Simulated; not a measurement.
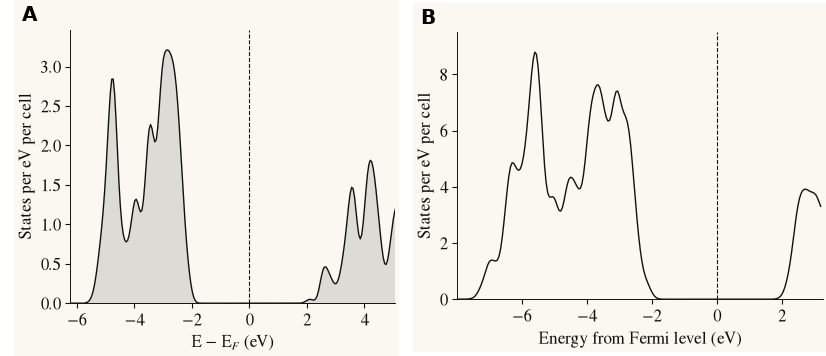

Two computed total densities of states (energies from the Fermi level, put mid-gap where there is a gap; curves built from the levels of the k mesh are broadened by Gaussians of 0.3 to 0.4 eV).

Question: Match each plot to its system.
1. HfO₂, space group P4_2/mnm (No. 136), 6 atoms in the cell, rutile type; PBE, the program
2. MgS, space group R3m, 2 atoms in the cell, zincblende type, epitaxial (111) strain −2.0%; r2SCAN, the program

Answer: A is 2 (MgS: gap 4.2 eV, 2 atoms in the cell); B is 1 (HfO₂: gap 4.0 eV, 6 atoms in the cell).

Cost: of two timed runs behind this (inputs of 2 to 6 atoms), the shorter took 3.5 s of wall time and the longer 3.6 s, on 2 threads of AMD EPYC 7R13 (Zen 3). The hosts were shared, and the program was a development build.
